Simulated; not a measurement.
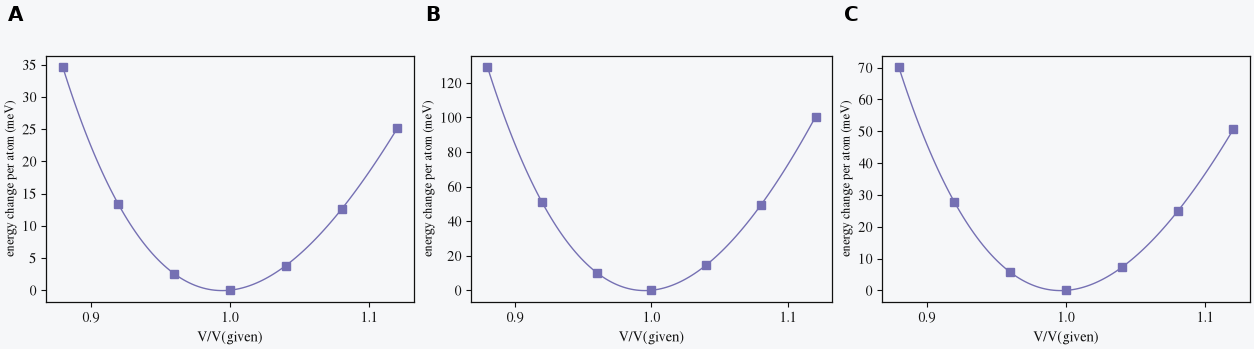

Each panel shows the energy change per atom against V/V(given) for one of these solids: Nb, Pm-3m (No. 221), 21.1 Å³/atom; Sb, P6/mmm (No. 191), 30.5 Å³/atom; Tl, Fm-3m (No. 225), 35.4 Å³/atom.

Computed with an electronic-structure code: plane-wave DFT, scalar-relativistic PAW made under PBE with cores redone for the functional, no dispersion; the given relaxed cell is scaled uniformly, energy at zero smearing counts from the unscaled cell, pressure at the given Fermi-Dirac smearing is positive in compression. Level: BLYP, no spin polarisation.

**Match the panels to the solids.**

A is Tl (energy change per atom from 0.00 meV to 34.68 meV, V0 35.21 Å³/atom, B0 18.5 GPa); B is Nb (energy change per atom from 0 meV to 129 meV, V0 20.96 Å³/atom, B0 120 GPa); C is Sb (energy change per atom from 0.00 meV to 70.29 meV, V0 30.39 Å³/atom, B0 43.1 GPa).

Time and hardware: 21 timed runs behind this (BLYP equation of state) took 0.51 to 4.8 s of wall time each (median 0.82 s), on 2 threads of Arm Neoverse V1 (where recorded). Some hosts were shared, and the program was a development build.
